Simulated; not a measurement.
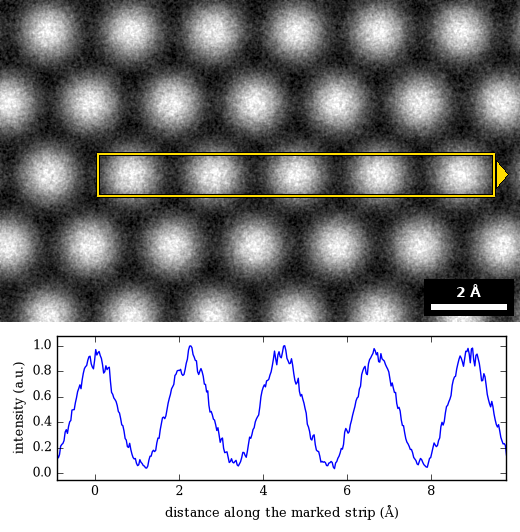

HAADF-like image of Al (Pm-3m, No. 221) along [111]. Simulated incoherent Z contrast: every atom adds Z^1.8 spread by a probe of 1.25 Å full width; channelling and multiple scattering are left out. The probe carries 15 % of its weight in a tail 2.5 times as wide. The display is stretched by a gamma of 0.8; percentages refer to the linear signal. Shot noise was added. Structure: the geometry relaxed with the program, DFT, PBE, plane waves (420 eV) with PAW, scalar-relativistic; the starting structure was generated, so it need not be a known form of this composition.

```yaml
crystal:
  lattice:
    - [2.72184, 0.00000, 0.00000]
    - [0.00000, 2.72184, 0.00000]
    - [0.00000, 0.00000, 2.72184]
  atoms:
    - { symbol: Al, position: [0.00000, 0.00000, 0.00000] }
```

The curve is the intensity along the marked strip, in the direction of its arrowhead, with zero distance at the first column. Brightness is counted from the darkest point of the image.

Question: Assign the peaks of the line profile.

Answer:
| position (Å) | atoms per repeat along the beam | height (% of the highest) |
| --- | --- | --- |
| 0.0 | 1 Al | 100 |
| 2.2 | 1 Al | 100 |
| 4.4 | 1 Al | 100 |
| 6.7 | 1 Al | 100 |
| 8.9 | 1 Al | 100 |

Cost: the PBE relaxation behind this took 5.9 s (wall time) on one thread of Intel Xeon Platinum 8259CL (Skylake/Cascade Lake). Command: `dft run input.yaml --threads 1 --pin off --max-ram 3584MiB --backend cpu --events-out ev --progress --plain --runs-dir out`. The host was shared, and the program was a development build.
